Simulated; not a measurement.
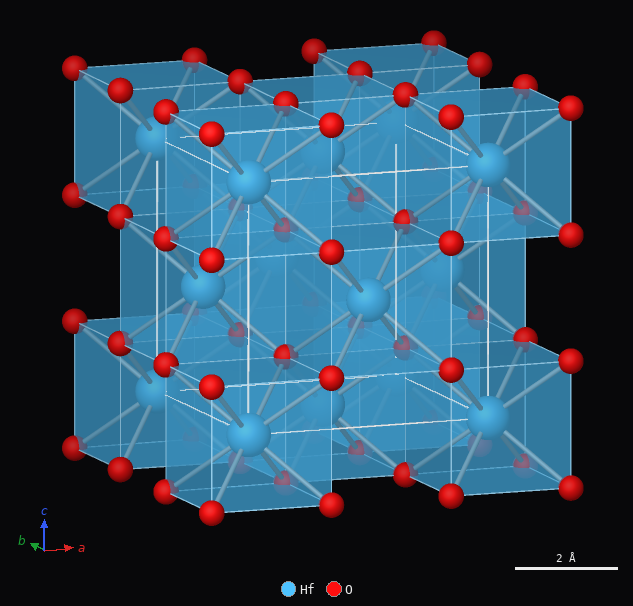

Structure drawing (polyhedral), viewed slightly off an axis. The lines enclose the drawn cell (a repeat of the simulation cell); boundary atoms appear with their images. Some atoms of the next cells are drawn as well.

HfO2, a = 5.058 Å, b = 5.058 Å, c = 5.058 Å, α = 90.00°, β = 90.00°, γ = 89.35°. Strictly the space group is Immm (No. 71, within 0.01 Å). It is a distorted form of a face-centred cubic structure, space group Fm-3m (No. 225) within 0.25 Å: fluorite (CaF₂ type). The structure comes from a structure type filled with these elements by a generator (whether the compound takes this form wasn't checked). The cell was then strained or its atoms displaced on purpose. It was run through an electronic-structure code as a DFT input.

This one geometry was computed with an electronic-structure code (DFT, plane waves, PAW) at three levels of theory: PBE, HSE06 and r2SCAN. It was relaxed with r2SCAN and then strained.

Which level gives the highest pressure at this volume, and what does that say about its equilibrium volume?

Answer. Highest: PBE (6.0 GPa), which points to the largest equilibrium volume. Lowest, with the smallest volume: HSE06 (-0.3 GPa) and r2SCAN (0.0 GPa). Levels within 0.5 GPa of each other can't be told apart.

How does the band gap change with the level of theory?

Answer. PBE: a gap of 3.80 eV, direct; r2SCAN: a gap of 4.30 eV, direct; HSE06: a gap of 5.41 eV, direct.

Collect the results in a table.

Answer.
| level | cutoff (eV) | k-mesh of the run's cell | gap (eV) | pressure (GPa) |
| --- | --- | --- | --- | --- |
| PBE | 420 | 8×8×8 | 3.80 | 6.0 |
| HSE06 | 420 | 6×6×6 | 5.41 | -0.3 |
| r2SCAN | 500 | 8×8×8 | 4.30 | 0.0 |

Gaps are taken on the k-mesh or band path of each run.

Wall-clock times with 3 atoms in the input: PBE single point, 1.4 s; r2SCAN single point, 3.3 s; HSE06 single point, 37 s. They ran on 4 threads (processor not recorded). The times give a sense of scale, and aren't a controlled comparison. The program was a development build.
